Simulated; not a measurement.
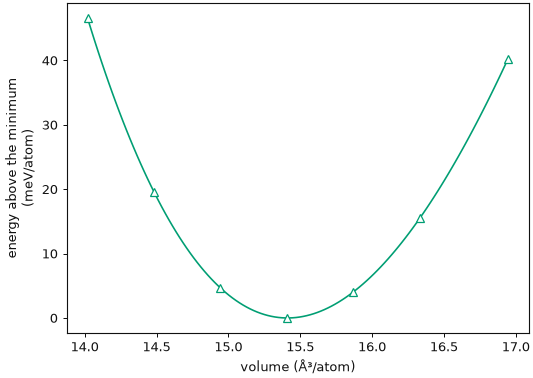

Plotted: energy above the minimum against volume for ZnO, space group I-43m (No. 217) (cell built by us, not taken from a database).

The given structure:
```cif
data_structure
_symmetry_space_group_name_H-M 'P 1'
_symmetry_Int_Tables_number 1
_cell_length_a 5.4301
_cell_length_b 5.4301
_cell_length_c 5.4301
_cell_angle_alpha 109.471
_cell_angle_beta 109.471
_cell_angle_gamma 109.471
_cell_volume 123.25
loop_
_atom_site_label
_atom_site_type_symbol
_atom_site_fract_x
_atom_site_fract_y
_atom_site_fract_z
_atom_site_occupancy
Zn1 Zn 0.32953 0.32953 0.32953 1
Zn2 Zn 0.00000 0.00000 0.67047 1
Zn3 Zn 0.00000 0.67047 0.00000 1
Zn4 Zn 0.67047 0.00000 0.00000 1
O1 O 0.67626 0.67626 0.67626 1
O2 O 0.00000 0.00000 0.32374 1
O3 O 0.00000 0.32374 0.00000 1
O4 O 0.32374 0.00000 0.00000 1
```

How it was computed, with an electronic-structure code: third-order Birch-Murnaghan fit to density functional energies at scaled volumes of the given relaxed cell, shape and atoms relaxed at each volume (as far as symmetry leaves them free); energies count from the fitted minimum; plane waves with PAW datasets, Γ-centred k mesh. Level: PBE, no spin polarisation.

wave cutoff 420 eV; k mesh 6×6×6; occupations Gaussian; smearing width 0.02 eV.

From this curve and the settings, what does the calculation give for the pressure and gap on the k mesh at the same points?

The pressure falls from 11.70 GPa at volume 14.020 Å³/atom to −7.69 GPa at 16.947 Å³/atom, and changes sign near 15.41 Å³/atom. The gap on the k mesh stays open and runs from 1.437 eV at volume 14.020 Å³/atom to 1.197 eV at 16.947 Å³/atom.

```csv
volume (Å³/atom),pressure (GPa),gap on the k mesh (eV)
14.020,11.70,1.437
14.482,7.16,1.406
14.944,3.30,1.373
15.406,0.03,1.337
15.869,-2.75,1.300
16.331,-5.10,1.261
16.947,-7.69,1.197
```

Wall time of the runs with 8 atoms in the input, where recorded: PBE cell relaxation, 18 s; PBE relaxation (6 runs), 20 to 24 s each. They ran on one thread of Arm Neoverse V2. Launch command: `dft run input.yaml --threads 1 --pin off --max-ram 2560MiB --backend cpu --events-out ev --progress --plain --runs-dir out`. The times give a sense of scale, and aren't a controlled comparison. The hosts were shared with other jobs. The program was a development build.
